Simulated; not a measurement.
## Electronic structure of MoSe in real space

```
CELL_PARAMETERS angstrom
0.00000 2.68254 2.68254
5.33734 2.68254 2.68254
5.33734 5.36509 0.00000
ATOMIC_POSITIONS crystal
Mo 0.50000 0.50000 0.00000
Se 0.00000 0.00000 0.00000
Mo 0.50000 0.50000 0.50000
Se 0.00000 0.00000 0.50000
```

Space group I4/mmm; started from the rocksalt prototype, which need not be the ambient phase.

Computed with DFT PBE, spin-orbit coupling, plane waves, PAW.

Core electrons are frozen (PAW), and the valence fields are smoothed inside the atomic spheres.

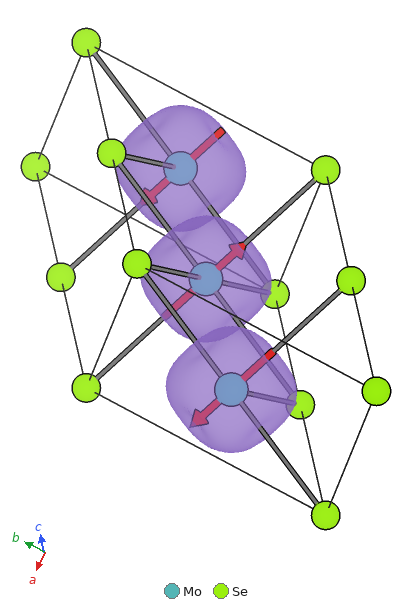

Figure 1. Isosurface of the size of the magnetisation density at 0.2 e/Å³ (purple), with the spin moments of the magnetic sites as arrows; seen at an oblique angle.

How are the spin moments arranged, and how large are they?

Answer. Spin moments: Mo 1.8 μB. They are collinear, and cancel (antiferromagnetic), along [1 1 −1] of the cell.

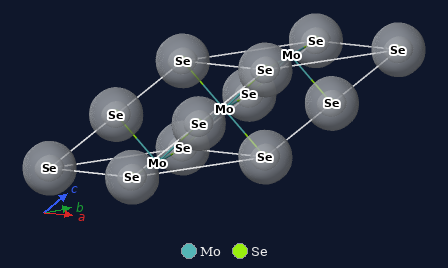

Figure 2. Isosurface of the electron localisation function at 0.65 (grey), seen at an oblique angle. Only the valence region is drawn (cores and ρ < 0.01 e/Å³ removed). Sticks mark near contacts.

Describe the localisation domains.

Answer. At this value the surface marks out two regions wrapped around Se (the valence shell of each), counted in one cell of 4 atoms. Regions shared between cells count once. Along the contacts the grid gives the following. Mo–Se (2.67 Å): the ELF is about 0.35 at the midpoint.

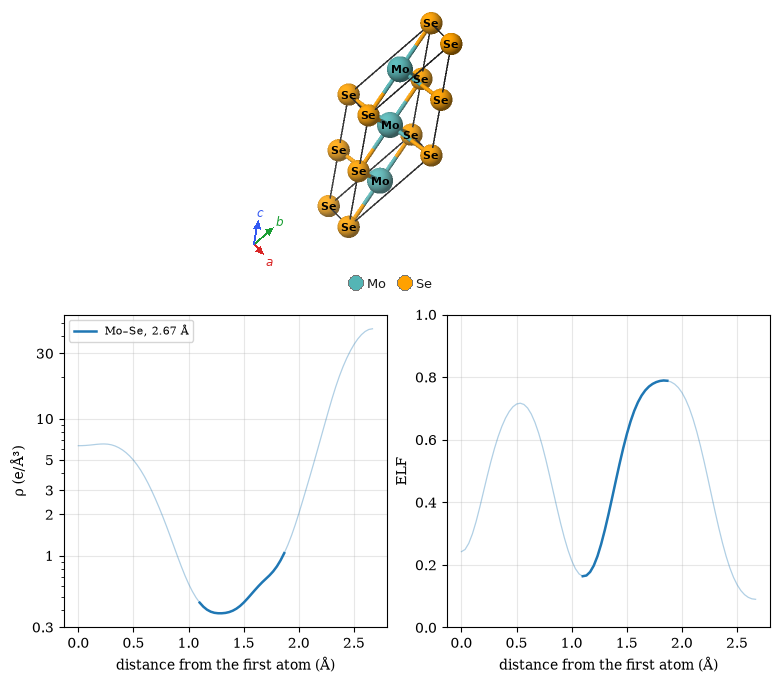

Figure 3. Valence pseudo-density and electron localisation function along straight lines between neighbouring atoms. Thin, pale parts lie inside the atomic spheres. The structure is drawn too.

What can be read from the curves?

Answer. Mo–Se (2.67 Å): ρ is about 0.38 e/Å³ halfway; the ELF is about 0.35 at the midpoint.

Does the calculation make it a metal, or give it a gap?

Answer. It has no gap at the Fermi level in this calculation; for some compounds with open d or f shells that is a failure of the functional, or of the magnetic order tried, and not a property.

Time and hardware: the PBE single point with spin-orbit coupling behind this (4 atoms in its input) needed 5.8 min (wall time) on 2 threads of Arm Neoverse V1, with a peak memory of 1.5 GiB. Command: `dft run input.yaml --threads 2 --pin off --max-ram 2662MiB --backend cpu --events-out ev --progress --plain --runs-dir out`. The host was shared with other jobs. The program was a development build.
